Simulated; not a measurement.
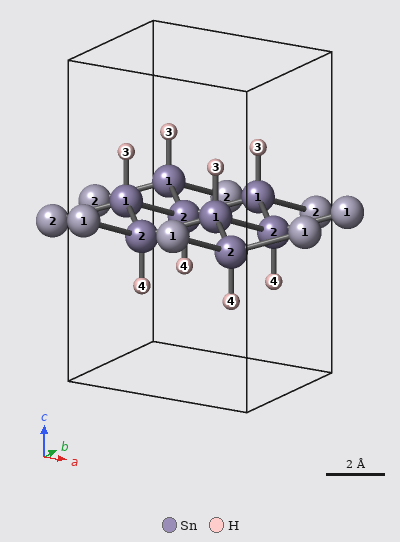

Figure 1. The starting structure (ball-and-stick view of the 2 × 2 repeat of the cell, with the vacuum cut short, seen slightly off an axis; neighbours outside the cell are drawn fainter; atoms are numbered from 1 in the order of the input). An atom can appear more than once, as a periodic image. Near neighbours in the periodic cell (some may lie outside the picture): Sn has 1 H at 1.74 Å and 3 Sn at 2.83 Å; H has 1 Sn at 1.74 Å.

**SnH: geometry relaxation**

System: SnH (slab, 4 atoms in the cell).
Method: DFT PBE+D3(BJ), scalar-relativistic, plane waves, PAW, no spin polarisation.

It belongs to a series of runs on one base structure; here: clean surface, atoms relaxed. Figures and captions count atoms from 1; the log counts them from 0 in places.

## Output
```
Engine: dft, aarch64-unknown-linux-gnu
Pseudopotentials: kind: paw
Pseudopotential: Sn, paw, valence charge 14, recommended cutoff 420 eV (normal), Sn.paw
Pseudopotential: H, paw, valence charge 1, recommended cutoff 420 eV (normal), H.paw
Functional definition: PBE
  parameter kappa = 0.804
  parameter beta = 0.06672455060314922
  exchange = pbe_x(kappa = kappa, mu = beta*pi^2/3)
  correlation = pbe_c(beta = beta)
Crystal: 4 atoms, lattice volume = 404.664 Å³
Basis set: ecut = 600 eV, 13597 PW (Γ), exchange–correlation on 80×80×360 points (8 copies of the dense FFT grid, shifted against one another)
Bands: 19, of which v1, the nominal top of the filled ones, is band 15 counted from 1 (14 counted from 0)
Symmetry: 6 space group operations
k-points: 7 of 36 (time reversal used)
Non-local potential: Sn, projectors of the file, l = 0: 2, l = 1: 2, l = 2: 2, l = 3: 2
Non-local potential: H, projectors of the file, l = 0: 2, l = 1: 1
PAW form: soft (Blöchl's): semilocal exchange-correlation on the pseudo side does not see the compensation charge
PAW one-centre angular grid: Sn, 590 points (default); XC on 64 Gauss nodes
PAW one-centre angular grid: H, 110 points (default); XC on 64 Gauss nodes
Initial density: superposition of atomic densities (neutral atoms: chi_scale 0, normalization atom), corrected by the library's trained network
Initial wavefunctions: pseudopotential atomic-orbital guess
Functional: x = pbe(κ = 0.804, μ = 0.2195149727645171), c = pbe(β = 0.06672455060314922)
SCF iter   1: F=—  HF=-12079.667957 eV  |F-HF|=—  |Δ(HF+E_count)|=         —  Δρ=9.34e-4  dr2=5.86e-3  ethr=1.77e-3  p=0.000 e·Å  D=5.83e-8 V/Å  ΔV_dip=-0.00 eV  dr2_dipole=1.14e-8  V_vac-E_F(+/−)=4.79/4.79 eV  ⟨swp⟩=8.0  Hψ=829  notcnv=0
efield: sawtooth ramp at fractional position 0.9800 (placed from the atoms, in the widest stretch of the axis that holds none; the zero of the levels goes with the place), width 0.0400; the density the first Hamiltonian is built on has a dipole p = 0.000 e·Å; the dipole correction subtracts the counter field D = 5.83e-8 V/Å, which shifts the + side's vacuum level by -0.00 eV against the − side's; the planar-averaged density in the ramp window peaks in size at 3.4e-6 e/Å³
preconditioner: auto → Resta (q_TF=auto, 1.768 Å⁻¹)  ε∞=1.6  [insulator: Δε(μ)=0.526 eV  Ē_g=7.811 eV  σ=0.050 eV  W_gap=1.00  n_scr=40 (ndim 8)  ℏωp=5.8 eV  f_vac=0.739  D(μ)=0.00/eV (n_scr^D=0)  ε∞_Penn≈1.6  vacuum switching on, ρ_ref=4.4e-3 e/Å³]
SCF iter   2: F=—  HF=-12079.667981 eV  |F-HF|=—  |Δ(HF+E_count)|=   2.39e-5  Δρ=3.14e-4  dr2=5.94e-4  ethr=1.95e-5  p=0.000 e·Å  D=3.35e-5 V/Å  ΔV_dip=-0.00 eV  dr2_dipole=4.08e-8  V_vac-E_F(+/−)=4.76/4.76 eV  ⟨swp⟩=2.4  Hψ=320  notcnv=0
SCF iter   3: F=—  HF=-12079.668257 eV  |F-HF|=—  |Δ(HF+E_count)|=   2.76e-4  Δρ=9.74e-5  dr2=5.85e-5  ethr=1.98e-6  p=-0.000 e·Å  D=-6.52e-5 V/Å  ΔV_dip=0.00 eV  dr2_dipole=1.34e-7  V_vac-E_F(+/−)=4.72/4.72 eV  ⟨swp⟩=2.9  Hψ=231  notcnv=0
iter 4 did not close the SCF: its close was put off for the readings that it lacked (scf_convergence_deferred on its scf_iter line)
SCF iter   4: F=-12079.668327 eV  HF=-12079.668330 eV  |F-HF|=2.61e-6  |Δ(HF+E_count)|=   7.28e-5  Δρ=2.68e-5  dr2=6.93e-6  ethr=1.95e-7  p=0.000 e·Å  D=1.43e-4 V/Å  ΔV_dip=-0.00 eV  dr2_dipole=6.45e-7  V_vac-E_F(+/−)=4.70/4.70 eV  ⟨swp⟩=2.0  Hψ=172  notcnv=0
iter 5 did not close the SCF: its close was put off for the readings that it lacked (scf_convergence_deferred on its scf_iter line)
SCF iter   5: F=-12079.668329 eV  HF=-12079.668332 eV  |F-HF|=2.65e-6  |Δ(HF+E_count)|=   1.69e-6  Δρ=1.41e-5  dr2=3.05e-6  ethr=2.31e-8  p=-0.000 e·Å  D=-1.32e-4 V/Å  ΔV_dip=0.00 eV  dr2_dipole=5.50e-7  V_vac-E_F(+/−)=4.70/4.70 eV  ⟨swp⟩=3.0  Hψ=248  notcnv=0
SCF iter   6: F=-12079.668331 eV  HF=-12079.668331 eV  |F-HF|=2.71e-8  |Δ(HF+E_count)|=   3.07e-7  Δρ=5.71e-6  dr2=2.04e-7  ethr=1.02e-8  p=0.000 e·Å  D=2.48e-5 V/Å  ΔV_dip=-0.00 eV  dr2_dipole=1.95e-8  V_vac-E_F(+/−)=4.70/4.70 eV  ⟨swp⟩=5.3  Hψ=615  notcnv=0
SCF 1 converged in 6 iterations: F = -12079.668331 eV  dr2 = 2.04e-7
  greatest PAW one-centre occupation: 0.990 electrons in one spin orbital (limit 2), on the Sn atom at site 1 (counted from 0), in its partial waves of l = 2
relax step   1: F+E_penalty+E_count = -12079.66833149 eV  Δ(F+E_penalty+E_count) = +0.000e0 eV  max|allowed force component| = 1.134e-2 eV/Å  Δτ_max = 0.0000 Å  (6 SCF iters, dr2 threshold 4.00e-5 eV, accepted)
Initial density: handed on by an earlier stage of this run
Initial wavefunctions: those handed on with the density
iter 1 solved again at ethr=6.84e-10 eV; its pass at ethr=3.10e-3 eV (dr2=2.05e-7 eV) is discarded
SCF iter   1: F=—  HF=-12079.668327 eV  |F-HF|=—  |Δ(HF+E_count)|=         —  Δρ=5.73e-6  dr2=2.05e-7  ethr=6.84e-10  p=0.000 e·Å  D=2.48e-5 V/Å  ΔV_dip=-0.00 eV  dr2_dipole=1.96e-8  V_vac-E_F(+/−)=4.70/4.70 eV  ⟨swp⟩=1.0  Hψ=434  notcnv=0
efield: sawtooth ramp at fractional position 0.9800 (handed on by an earlier solve), width 0.0400; the density the first Hamiltonian is built on has a dipole p = 0.000 e·Å; the dipole correction subtracts the counter field D = 2.48e-5 V/Å, which shifts the + side's vacuum level by -0.00 eV against the − side's; the planar-averaged density in the ramp window peaks in size at 1.5e-7 e/Å³
preconditioner: auto → Resta (q_TF=auto, 1.768 Å⁻¹)  ε∞=1.6  [insulator: Δε(μ)=0.509 eV  Ē_g=7.798 eV  σ=0.050 eV  W_gap=1.00  n_scr=40 (ndim 8)  ℏωp=5.8 eV  f_vac=0.738  D(μ)=0.00/eV (n_scr^D=0)  ε∞_Penn≈1.6  vacuum switching on, ρ_ref=4.4e-3 e/Å³]
SCF iter   2: F=-12079.668332 eV  HF=-12079.668332 eV  |F-HF|=1.27e-8  |Δ(HF+E_count)|=   4.84e-6  Δρ=3.08e-6  dr2=8.96e-8  ethr=3.33e-10  p=-0.000 e·Å  D=-1.97e-5 V/Å  ΔV_dip=0.00 eV  dr2_dipole=1.23e-8  V_vac-E_F(+/−)=4.70/4.70 eV  ⟨swp⟩=3.7  Hψ=570  notcnv=0
SCF 2 converged in 2 iterations: F = -12079.668332 eV  dr2 = 8.96e-8
  greatest PAW one-centre occupation: 0.990 electrons in one spin orbital (limit 2), on the Sn atom at site 0 (counted from 0), in its partial waves of l = 2
relax step   2: F+E_penalty+E_count = -12079.66833154 eV  Δ(F+E_penalty+E_count) = -5.319e-8 eV  max|allowed force component| = 1.133e-2 eV/Å  Δτ_max = 0.0000 Å  (2 SCF iters, accepted)
```

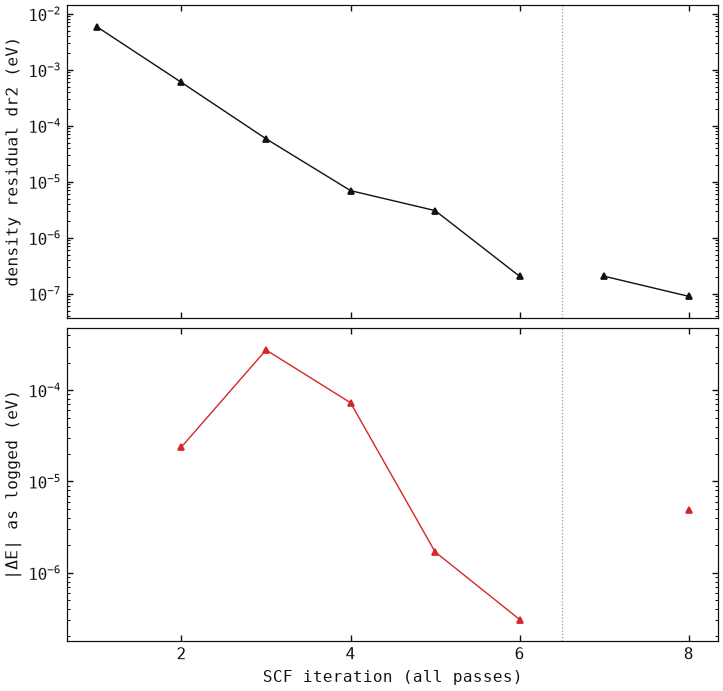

Figure 2. Convergence of the self-consistent field: density residual dr2 and size of the energy change against the SCF iteration. The dotted lines part the SCF passes of the relaxation: geometry steps, rejected trials and re-solves on a re-selected basis. The passes take 6 and 2 iterations.

```
SCF converged after 2 iterations
Free energy (F): -12079.668332 eV
Harris-Foulkes:  -12079.668332 eV  (|F-HF|=1.27e-8)
Internal energy: -12079.668332 eV  (E = F + TS)
E sigma→0 (E₀):  -12079.668332 eV
Fermi energy:    -2.529212 eV
Dipole field:    D = 0.000085 V/Å  (p = 0.000191 e·Å, saw-weighted, corrected)
Work function:   Φ+ = 4.6955 eV   Φ− = 4.6973 eV
Levels:          The Fermi level and band energies are counted from a zero that moves with the ramp; work functions are not
--- Per-component energies (eV) ---
  E_band       = -541.982677
  E_kinetic    = 399.609006
  E_local      = -13678.640452  (includes V_loc(G=0)·N_el)
  E_nonlocal   = -60.524085
  E_hartree    = 6864.917854
  E_xc         = -779.835146
  E_vxc        = -211.437249  (∫ρ·V_xc dr)
  E_paw        = -8279.159528  (= ΣΔE_a)
  E_vpaw       = -720.826035  (= ΣTr[D̂ρ^β])
  E_aug_tail   = -0.000101  (compensation charges beyond the density's cutoff)
  E_efield     = 0.000000  (sawtooth field / dipole correction)
  E_vefield    = 0.000000  (∫n·V_field dr)
  E_ewald      = 3454.301779
  E_disp       = -0.337658  (pairwise vdW)
  E_smearing   = -0.000000  (= −TS)
  E_closure    = -0.000000  (closes the sum)
  Σ components = -12079.668332   (vs F -12079.668332, Δ=0.00e0)
--- Forces (eV/Å), atoms counted from 1 ---
  atom   1  Sn     0.00000000    -0.00000000     0.00496863
  atom   2  Sn     0.00000000     0.00000000    -0.00499016
  atom   3  H      0.00000000     0.00000000    -0.01134920
  atom   4  H     -0.00000000     0.00000000     0.01129393
  max |Σ_I F_I| component: 7.68e-5 eV/Å
--- Band table (eV; the first three rows and the last of 7) ---
  k-point 0: bands = ["-23.8380", "-23.8380", "-23.7359", "-23.7359", "-23.7137", "-23.6380", "-23.5065", "-23.5065", "-23.4773", "-23.4773", "-12.0660", "-8.1099", "-4.9800", "-2.7852", "-2.7852", "-2.2766", "0.6573", "0.6573", "0.7461"]
  k-point 1: bands = ["-23.8546", "-23.8476", "-23.7338", "-23.7120", "-23.7097", "-23.6278", "-23.5274", "-23.5241", "-23.4667", "-23.4606", "-11.8473", "-8.2066", "-5.0256", "-4.4567", "-3.1937", "-0.9569", "0.7029", "0.8883", "1.3905"]
  k-point 2: bands = ["-23.8760", "-23.8523", "-23.7599", "-23.7002", "-23.6762", "-23.5930", "-23.5510", "-23.5332", "-23.4718", "-23.4450", "-11.2368", "-8.7369", "-5.5710", "-5.1309", "-3.7710", "-1.0629", "0.8767", "1.3007", "2.4924"]
  k-point 6: bands = ["-23.9196", "-23.7971", "-23.7971", "-23.6432", "-23.6430", "-23.6408", "-23.5777", "-23.5131", "-23.5130", "-23.4096", "-9.9869", "-9.9868", "-5.4125", "-5.4123", "-5.2449", "1.0766", "1.0766", "1.2073", "2.6189"]
--- Relaxed structure (2 steps of the walk, 2 accepted, 0 SCFs on fresh bases) ---
  F+E_penalty+E_count = -12079.66833154 eV   max|allowed force component| = 1.133e-2 eV/Å
  atoms:
    - { symbol: Sn, position: [0.3333333333333332, 0.6666666666666665, 0.5195563478999999] }
    - { symbol: Sn, position: [0.6666666666666665, 0.33333333333333326, 0.48044368169999996] }
    - { symbol: H, position: [0.3333333333333332, 0.6666666666666665, 0.6010335671999999] }
    - { symbol: H, position: [0.6666666666666665, 0.33333333333333326, 0.39896643279999994] }
```

## Trajectory as extended XYZ (Å, eV, eV/Å), 2 frames, from step=1 to step=2
```
4
Lattice="4.6832 0.0000 0.0000 -2.3416 4.0558 0.0000 0.0000 0.0000 21.3051" Properties=species:S:1:pos:R:3:forces:R:3 step=1 energy=-12079.66833
Sn    0.0000    2.7038   11.0692    0.0000   0.0000   0.0050
Sn    2.3416    1.3519   10.2359    0.0000   0.0000  -0.0051
H     0.0000    2.7038   12.8051    0.0000   0.0000  -0.0112
H     2.3416    1.3519    8.5000    0.0000   0.0000   0.0113
4
Lattice="4.6832 0.0000 0.0000 -2.3416 4.0558 0.0000 0.0000 0.0000 21.3051" Properties=species:S:1:pos:R:3:forces:R:3 step=2 energy=-12079.66833
Sn    0.0000    2.7038   11.0692    0.0000   0.0000   0.0050
Sn    2.3416    1.3519   10.2359    0.0000   0.0000  -0.0050
H     0.0000    2.7038   12.8051    0.0000   0.0000  -0.0113
H     2.3416    1.3519    8.5000    0.0000   0.0000   0.0113
```

The run was set up as follows.

## Input
```yaml
crystal:
  lattice:
    - [4.6831785837, 0.0, 0.0]
    - [-2.3415892918, 4.0557516239, 0.0]
    - [0.0, 0.0, 21.3050505057]
  atoms:
    - { symbol: Sn, position: [0.3333333333, 0.6666666667, 0.5195563479] }
    - { symbol: Sn, position: [0.6666666667, 0.3333333333, 0.4804436817] }
    - { symbol: H, position: [0.3333333333, 0.6666666667, 0.6010335672] }
    - { symbol: H, position: [0.6666666667, 0.3333333333, 0.3989664328] }
basis:
  ecutwfc: 600.0
  fft_grid_basis: typed
kpoints:
  mp_grid: { grid: [6, 6, 1] }
hamiltonian:
  xc: pbe
  dispersion: d3bj
  pseudopotentials: { kind: paw }
scf:
  occupations: { method: gaussian, width: 0.05 }
output:
  forces: true
  eigenvalues: true
efield:
  axis: 3
  dipole_correction: true
  ramp_width: 0.04
relax:
  adjacent_minimum: "off"
  f_tol: 0.04
  max_steps: 40
```

Command:
```bash
dft run input.yaml --threads 1 --pin off --max-ram 2211MiB --backend cpu --events-out ev --progress --plain --runs-dir out
```

## Results in brief

```json
{"quantity": "outcome", "value": "converged"}
{"quantity": "electrons treated", "value": "30"}
{"quantity": "free energy", "value": "−12079.6683 eV"}
{"quantity": "vacuum level above the Fermi level, top face", "value": "4.70 eV"}
{"quantity": "vacuum level above the Fermi level, bottom face", "value": "4.70 eV"}
{"quantity": "Fermi energy", "value": "−2.529 eV"}
{"quantity": "gap on the k-point mesh", "value": "0.51 eV"}
{"quantity": "final volume", "value": "404.66 Å³"}
{"quantity": "vacuum level above the Fermi level (upper face)", "value": "4.70 eV"}
{"quantity": "largest force (length of the vector) at the end", "value": "0.011 eV/Å"}
{"quantity": "hardware", "value": "1 thread of Arm Neoverse N1, 98 GiB of memory available, shared host"}
{"quantity": "wall time", "value": "30 s"}
{"quantity": "peak memory", "value": "0.6 GiB"}
```
